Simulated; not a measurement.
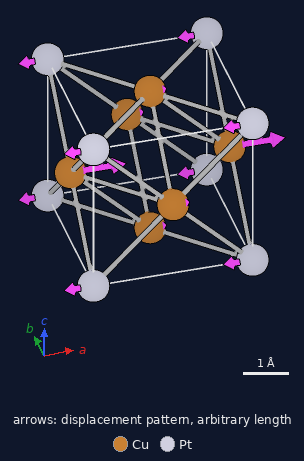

The lowest optical mode of solid Cu₃Pt (a generated structure), space group Pm-3m (No. 221), at the zone centre. Displacements are drawn as pink arrows; their common scale and sign are arbitrary. Style: ball-and-stick. Shown: the cell of the calculation, from a free direction.

Level of theory: DFT PBE, scalar-relativistic, plane waves, PAW.

Input file:
```yaml
crystal:
  lattice:
    - [3.7278704269, 0.0, 0.0]
    - [0.0, 3.7278704269, 0.0]
    - [0.0, 0.0, 3.7278704269]
  atoms:
    - { symbol: Cu, position: [0.0, 0.5, 0.5] }
    - { symbol: Cu, position: [0.5, 0.0, 0.5] }
    - { symbol: Cu, position: [0.5, 0.5, 0.0] }
    - { symbol: Pt, position: [0.0, 0.0, 0.0] }
basis:
  ecutwfc: 420
kpoints:
  mp_grid: { grid: [12, 12, 12] }
hamiltonian:
  xc: pbe
scf:
  occupations: { method: fermi_dirac, width: 0.15 }
output:
  eigenvalues: true
phonons:
  method: dfpt
  eigenvectors: true
  qmesh: [2, 2, 2]
  temperatures: { t_max: 1000, t_step: 100 }
  qpath:
    path:
      - [[0.0, 0.0, 0.0], [0.0, 0.5, 0.0], [0.5, 0.5, 0.0], [0.0, 0.0, 0.0], [0.5, 0.5, 0.5], [0.0, 0.5, 0.0]]
      - [[0.5, 0.5, 0.5], [0.5, 0.5, 0.0]]
    npoints: 8
```

Run as
```bash
dft run input.yaml --threads 1 --pin off --max-ram 2560MiB --backend cpu --events-out ev --progress --plain --runs-dir out
```

The frequencies depend somewhat on the k-mesh and the smearing.

> Is the structure stable against all modes at this point?

Yes: this softest mode has a real frequency, and so have all others here. That speaks for this wave vector alone: the rest of the zone isn't judged here. This is the T₁u mode (triply degenerate; one member of the set is drawn) at 16.6 meV, the lowest optical level, infrared-active by symmetry. All motion is along a; the kinetic energy is shared as Cu 69 %, Pt 31 %. In this calculation the crystal has no gap, so free carriers would screen its infrared response.

The PBE phonon run behind this took 57 min on one thread of Arm Neoverse V1, with a peak memory of 1.8 GiB. The host was shared, and the program was a development build.
